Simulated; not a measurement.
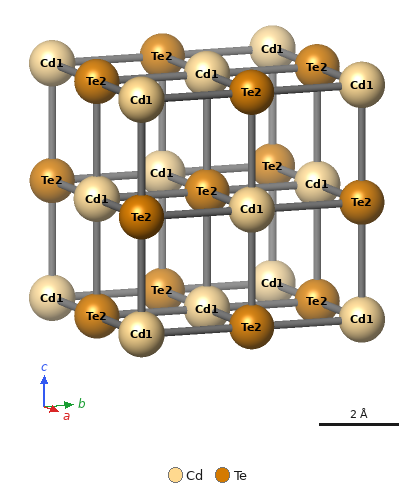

**Figure 1.** The input geometry of run 1 (ball-and-stick view of the cell 4 times as large as that of the calculation, set on its symmetry axes, seen slightly off an axis; atoms are numbered from 1 in the order of the input). Near neighbours in the crystal (not all of them lie inside the picture): Cd has 6 Te at 3.04 Å; Te has 6 Cd at 3.04 Å.

**Two runs on CdTe**

System: CdTe (Fm-3m, 2 atoms in the cell).
Method of run 1: independent-particle optics of r2SCAN bands, plane waves, PAW, no spin polarisation.

The structure was built on a prototype by a generator. The geometry comes from this level: r2SCAN. Text and figures count atoms from 1; the logs count them from 0 in places.

### Input file, run 1
```yaml
crystal:
  lattice:
    - [0.0, 3.0443556738, 3.0443556738]
    - [3.0443556738, 0.0, 3.0443556738]
    - [3.0443556738, 3.0443556738, 0.0]
  atoms:
    - { symbol: Cd, position: [0.0, 0.0, 0.0] }
    - { symbol: Te, position: [0.5, 0.5, 0.5] }
kpoints:
  mp_grid: { grid: [6, 6, 6] }
hamiltonian:
  xc: r2scan
scf:
  occupations: { method: fermi_dirac, width: 0.02 }
output:
  optics:
    e_range: [0, 12]
    de: 0.05
    sigma: 0.1
    bands: { spectra_wanted_up_to: 12 }
```

Launched with:
```bash
dft run input.yaml --threads 4 --pin off --max-ram 3686MiB --backend cpu --events-out ev --progress --plain --runs-dir out
```

Hardware: 4 threads of Arm Neoverse V2, 24 GiB of memory available, shared host.

### Output, shortened to warnings, some set-up lines, iterations and results (run 1)
```
Basis set: ecut = 500 eV, 1459 PW (Γ), exchange–correlation on 128×128×128 points (64 copies of the dense FFT grid, shifted against one another)
Symmetry: 48 space group operations
k-points: 16 of 216
Initial density: superposition of atomic densities (neutral atoms: chi_scale 0, normalization atom), corrected by the library's trained network
[...]
SCF iter   1: F=—  HF=-15263.782033 eV  |F-HF|=—  |Δ(HF+E_count)|=         —  Δρ=6.27e-3  dr2=1.65e-2  dr2_τ=1.15e-2  ethr=1.77e-3  ⟨swp⟩=6.1  Hψ=1648  notcnv=0
SCF iter   2: F=—  HF=-15263.793821 eV  |F-HF|=—  |Δ(HF+E_count)|=   1.18e-2  Δρ=1.84e-3  dr2=1.12e-3  dr2_τ=7.29e-5  ethr=4.59e-5  ⟨swp⟩=2.9  Hψ=867  notcnv=0
SCF iter   3: F=—  HF=-15263.793806 eV  |F-HF|=—  |Δ(HF+E_count)|=   1.48e-5  Δρ=1.07e-3  dr2=3.90e-4  dr2_τ=2.24e-5  ethr=3.10e-6  ⟨swp⟩=2.0  Hψ=704  notcnv=0
SCF iter   4: F=—  HF=-15263.793655 eV  |F-HF|=—  |Δ(HF+E_count)|=   1.51e-4  Δρ=1.44e-4  dr2=6.97e-6  dr2_τ=5.74e-7  ethr=1.08e-6  ⟨swp⟩=2.0  Hψ=576  notcnv=0
SCF iter   5: F=—  HF=-15263.793676 eV  |F-HF|=—  |Δ(HF+E_count)|=   2.13e-5  Δρ=2.76e-5  dr2=6.13e-7  dr2_τ=5.08e-9  ethr=1.94e-8  ⟨swp⟩=2.0  Hψ=632  notcnv=0
SCF iter   6: F=—  HF=-15263.793655 eV  |F-HF|=—  |Δ(HF+E_count)|=   2.09e-5  Δρ=5.96e-6  dr2=1.43e-8  dr2_τ=5.42e-10  ethr=1.70e-9  ⟨swp⟩=2.0  Hψ=577  notcnv=0
SCF iter   7: F=—  HF=-15263.793655 eV  |F-HF|=—  |Δ(HF+E_count)|=   1.33e-8  Δρ=8.09e-7  dr2=4.21e-10  dr2_τ=2.41e-11  ethr=3.98e-11  ⟨swp⟩=2.0  Hψ=497  notcnv=0
SCF iter   8: F=-15263.793655 eV  HF=-15263.793655 eV  |F-HF|=1.82e-12  |Δ(HF+E_count)|=  2.82e-10  Δρ=1.31e-7  dr2=6.07e-12  dr2_τ=7.54e-13  ethr=1.00e-12  ⟨swp⟩=2.1  …
SCF 1 converged in 8 iterations: F = -15263.793655 eV  dr2 = 6.07e-12
NSCF: frozen V_eff on 16 k-points
Optics k sum: 0 of 16 k-points
Optics k sum: 1 of 16 k-points
Optics k sum: 2 of 16 k-points
Optics k sum: 3 of 16 k-points
Optics k sum: 4 of 16 k-points
Optics k sum: 5 of 16 k-points
Optics k sum: 6 of 16 k-points
Optics k sum: 7 of 16 k-points
Optics k sum: 8 of 16 k-points
Optics k sum: 9 of 16 k-points
Optics k sum: 10 of 16 k-points
Optics k sum: 11 of 16 k-points
Optics k sum: 12 of 16 k-points
Optics k sum: 13 of 16 k-points
Optics k sum: 14 of 16 k-points
Optics k sum: 15 of 16 k-points
Optics k sum: 16 of 16 k-points
Optics k sum: 0 of 16 k-points
Optics k sum: 1 of 16 k-points
Optics k sum: 2 of 16 k-points
Optics k sum: 3 of 16 k-points
Optics k sum: 4 of 16 k-points
Optics k sum: 5 of 16 k-points
Optics k sum: 6 of 16 k-points
Optics k sum: 7 of 16 k-points
Optics k sum: 8 of 16 k-points
Optics k sum: 9 of 16 k-points
Optics k sum: 10 of 16 k-points
Optics k sum: 11 of 16 k-points
Optics k sum: 12 of 16 k-points
Optics k sum: 13 of 16 k-points
Optics k sum: 14 of 16 k-points
Optics k sum: 15 of 16 k-points
Optics k sum: 16 of 16 k-points
Optics k sum: 0 of 16 k-points
Optics k sum: 1 of 16 k-points
Optics k sum: 2 of 16 k-points
Optics k sum: 3 of 16 k-points
Optics k sum: 4 of 16 k-points
Optics k sum: 5 of 16 k-points
Optics k sum: 6 of 16 k-points
Optics k sum: 7 of 16 k-points
Optics k sum: 8 of 16 k-points
Optics k sum: 9 of 16 k-points
Optics k sum: 10 of 16 k-points
Optics k sum: 11 of 16 k-points
Optics k sum: 12 of 16 k-points
Optics k sum: 13 of 16 k-points
Optics k sum: 14 of 16 k-points
Optics k sum: 15 of 16 k-points
Optics k sum: 16 of 16 k-points
Optics k sum: 0 of 16 k-points
Optics k sum: 1 of 16 k-points
Optics k sum: 2 of 16 k-points
Optics k sum: 3 of 16 k-points
Optics k sum: 4 of 16 k-points
Optics k sum: 5 of 16 k-points
Optics k sum: 6 of 16 k-points
Optics k sum: 7 of 16 k-points
Optics k sum: 8 of 16 k-points
Optics k sum: 9 of 16 k-points
Optics k sum: 10 of 16 k-points
Optics k sum: 11 of 16 k-points
Optics k sum: 12 of 16 k-points
Optics k sum: 13 of 16 k-points
Optics k sum: 14 of 16 k-points
Optics k sum: 15 of 16 k-points
Optics k sum: 16 of 16 k-points
Optics k sum: 0 of 16 k-points
Optics k sum: 1 of 16 k-points
Optics k sum: 2 of 16 k-points
Optics k sum: 3 of 16 k-points
Optics k sum: 4 of 16 k-points
Optics k sum: 5 of 16 k-points
Optics k sum: 6 of 16 k-points
Optics k sum: 7 of 16 k-points
Optics k sum: 8 of 16 k-points
Optics k sum: 9 of 16 k-points
Optics k sum: 10 of 16 k-points
Optics k sum: 11 of 16 k-points
Optics k sum: 12 of 16 k-points
Optics k sum: 13 of 16 k-points
Optics k sum: 14 of 16 k-points
Optics k sum: 15 of 16 k-points
Optics k sum: 16 of 16 k-points
[...]
```

For run 2 the input was changed thus:
```diff
-  xc: r2scan
+  xc: pbe
```

Predict how the results change.

The total energies belong to different methods, so their difference says nothing on which is more stable or more accurate. The functional changes from r2SCAN to PBE. The number of SCF iterations is the same. The default cutoff goes from 500 to 420 eV with the change. The plane waves at Γ go from 1459 to 1067.

### Output, shortened to warnings, some set-up lines, iterations and results (run 2)
```
Basis set: ecut = 420 eV, 1067 PW (Γ)
Symmetry: 48 space group operations
k-points: 16 of 216
Initial density: superposition of atomic densities (neutral atoms: chi_scale 0, normalization atom), corrected by the library's trained network
[...]
SCF iter   1: F=—  HF=-15234.948796 eV  |F-HF|=—  |Δ(HF+E_count)|=         —  Δρ=7.52e-4  dr2=3.69e-4  ethr=1.77e-3  ⟨swp⟩=6.0  Hψ=1636  notcnv=0
SCF iter   2: F=—  HF=-15234.949179 eV  |F-HF|=—  |Δ(HF+E_count)|=   3.84e-4  Δρ=2.02e-4  dr2=2.85e-5  ethr=1.03e-6  ⟨swp⟩=3.9  Hψ=967  notcnv=0
SCF iter   3: F=—  HF=-15234.949192 eV  |F-HF|=—  |Δ(HF+E_count)|=   1.24e-5  Δρ=1.01e-4  dr2=3.76e-6  ethr=7.92e-8  ⟨swp⟩=2.0  Hψ=498  notcnv=0
SCF iter   4: F=—  HF=-15234.949166 eV  |F-HF|=—  |Δ(HF+E_count)|=   2.56e-5  Δρ=3.94e-5  dr2=5.84e-7  ethr=1.05e-8  ⟨swp⟩=2.0  Hψ=642  notcnv=0
SCF iter   5: F=—  HF=-15234.949166 eV  |F-HF|=—  |Δ(HF+E_count)|=   1.96e-8  Δρ=5.44e-6  dr2=1.17e-8  ethr=1.62e-9  ⟨swp⟩=2.0  Hψ=616  notcnv=0
SCF iter   6: F=—  HF=-15234.949166 eV  |F-HF|=—  |Δ(HF+E_count)|=   2.09e-8  Δρ=1.46e-6  dr2=7.33e-10  ethr=3.25e-11  ⟨swp⟩=2.0  Hψ=579  notcnv=0
SCF iter   7: F=—  HF=-15234.949166 eV  |F-HF|=—  |Δ(HF+E_count)|=   2.50e-9  Δρ=2.23e-7  dr2=2.29e-11  ethr=2.03e-12  ⟨swp⟩=2.0  Hψ=499  notcnv=0
SCF iter   8: F=-15234.949166 eV  HF=-15234.949166 eV  |F-HF|=3.64e-12  |Δ(HF+E_count)|=  7.28e-11  Δρ=2.12e-8  dr2=2.25e-13  ethr=1.00e-12  ⟨swp⟩=3.2  Hψ=887  notcnv=0
SCF 1 converged in 8 iterations: F = -15234.949166 eV  dr2 = 2.25e-13
NSCF: frozen V_eff on 16 k-points
Optics k sum: 0 of 16 k-points
Optics k sum: 1 of 16 k-points
Optics k sum: 2 of 16 k-points
Optics k sum: 3 of 16 k-points
Optics k sum: 4 of 16 k-points
Optics k sum: 5 of 16 k-points
Optics k sum: 6 of 16 k-points
Optics k sum: 7 of 16 k-points
Optics k sum: 8 of 16 k-points
Optics k sum: 9 of 16 k-points
Optics k sum: 10 of 16 k-points
Optics k sum: 11 of 16 k-points
Optics k sum: 12 of 16 k-points
Optics k sum: 13 of 16 k-points
Optics k sum: 14 of 16 k-points
Optics k sum: 15 of 16 k-points
Optics k sum: 16 of 16 k-points
Optics k sum: 0 of 16 k-points
Optics k sum: 1 of 16 k-points
Optics k sum: 2 of 16 k-points
Optics k sum: 3 of 16 k-points
Optics k sum: 4 of 16 k-points
Optics k sum: 5 of 16 k-points
Optics k sum: 6 of 16 k-points
Optics k sum: 7 of 16 k-points
Optics k sum: 8 of 16 k-points
Optics k sum: 9 of 16 k-points
Optics k sum: 10 of 16 k-points
Optics k sum: 11 of 16 k-points
Optics k sum: 12 of 16 k-points
Optics k sum: 13 of 16 k-points
Optics k sum: 14 of 16 k-points
Optics k sum: 15 of 16 k-points
Optics k sum: 16 of 16 k-points
Optics k sum: 0 of 16 k-points
Optics k sum: 1 of 16 k-points
Optics k sum: 2 of 16 k-points
Optics k sum: 3 of 16 k-points
Optics k sum: 4 of 16 k-points
Optics k sum: 5 of 16 k-points
Optics k sum: 6 of 16 k-points
Optics k sum: 7 of 16 k-points
Optics k sum: 8 of 16 k-points
Optics k sum: 9 of 16 k-points
Optics k sum: 10 of 16 k-points
Optics k sum: 11 of 16 k-points
Optics k sum: 12 of 16 k-points
Optics k sum: 13 of 16 k-points
Optics k sum: 14 of 16 k-points
Optics k sum: 15 of 16 k-points
Optics k sum: 16 of 16 k-points
Optics k sum: 0 of 16 k-points
Optics k sum: 1 of 16 k-points
Optics k sum: 2 of 16 k-points
Optics k sum: 3 of 16 k-points
Optics k sum: 4 of 16 k-points
Optics k sum: 5 of 16 k-points
Optics k sum: 6 of 16 k-points
Optics k sum: 7 of 16 k-points
Optics k sum: 8 of 16 k-points
Optics k sum: 9 of 16 k-points
Optics k sum: 10 of 16 k-points
Optics k sum: 11 of 16 k-points
Optics k sum: 12 of 16 k-points
Optics k sum: 13 of 16 k-points
Optics k sum: 14 of 16 k-points
Optics k sum: 15 of 16 k-points
Optics k sum: 16 of 16 k-points
Optics k sum: 0 of 16 k-points
Optics k sum: 1 of 16 k-points
Optics k sum: 2 of 16 k-points
Optics k sum: 3 of 16 k-points
Optics k sum: 4 of 16 k-points
Optics k sum: 5 of 16 k-points
Optics k sum: 6 of 16 k-points
Optics k sum: 7 of 16 k-points
Optics k sum: 8 of 16 k-points
Optics k sum: 9 of 16 k-points
Optics k sum: 10 of 16 k-points
Optics k sum: 11 of 16 k-points
Optics k sum: 12 of 16 k-points
Optics k sum: 13 of 16 k-points
Optics k sum: 14 of 16 k-points
Optics k sum: 15 of 16 k-points
Optics k sum: 16 of 16 k-points
[...]
```

### The two runs side by side

| quantity | run 1 | run 2 |
| --- | --- | --- |
| outcome | converged | converged |
| free energy per atom (eV) | −7631.8968 | −7617.4746 |
| energy per atom, smearing taken to zero (eV) | −7631.8965 | −7617.4740 |
| gap on the mesh (eV) | 0.00 | 0.00 |
| SCF iterations | 8 | 8 |
| irreducible k-points | 16 | 16 |
| plane waves at Γ | 1459 | 1067 |
| wall time (shared host) | 13 s | 9.3 s |

For both runs: Warnings: the optical spectrum is taken on partly filled bands.
